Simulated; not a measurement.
Structure (in its standard cell), the input geometry of an electronic-structure calculation (not necessarily at equilibrium); the starting structure was generated, so it need not be a known form of this composition:

```cif
data_structure
_symmetry_space_group_name_H-M 'P 1'
_symmetry_Int_Tables_number 1
_cell_length_a 4.6157
_cell_length_b 4.6157
_cell_length_c 2.8498
_cell_angle_alpha 90.000
_cell_angle_beta 90.000
_cell_angle_gamma 120.000
_cell_volume 52.58
loop_
_atom_site_label
_atom_site_type_symbol
_atom_site_fract_x
_atom_site_fract_y
_atom_site_fract_z
_atom_site_occupancy
Ti1 Ti 0.00000 0.00000 0.00000 1
Ti2 Ti 0.33333 0.66667 0.50000 1
Ti3 Ti 0.66667 0.33333 0.50000 1
```

**Predict the [100] zone-axis pattern (200 kV, kinematic, B = 0.5 Å²).**

The spots form a rectangular net whose two shortest vectors correspond to d = 4.00 Å and 2.85 Å, 90.0° apart. They are 0 1 0 (itself too weak to see) and 0 0 1. The pattern has symmetry 2mm. Reflections such as 0 1 0, 0 2 0, 0 1 -2 are allowed by the space group alone, but for these atoms absent or too weak to see.

Strongest reflections with d > 0.87 Å, one of each family (|F|² from tabulated Gaussian fits of the electron scattering factors, times a small damping for the curvature of the Ewald sphere):

```tsv
hkl	d (Å)	I (strongest = 100)
0 1 1	2.320	100
0 0 2	1.425	73
0 3 0	1.332	61
0 2 1	1.636	46
0 0 1	2.850	38
0 3 2	0.973	23
```

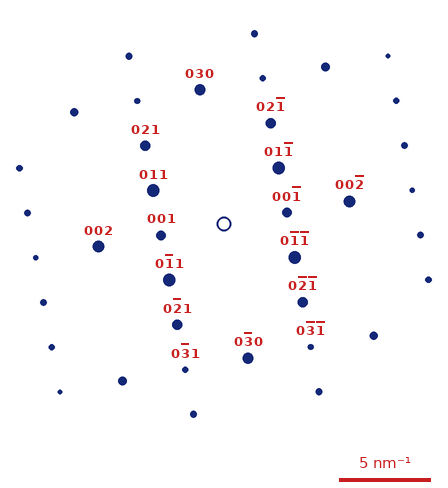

Calculated pattern, seen from the source side with [100] pointing towards the source.

The run behind this (3 atoms in its input) took 2.5 s on 2 threads (processor not recorded). The program was a development build.
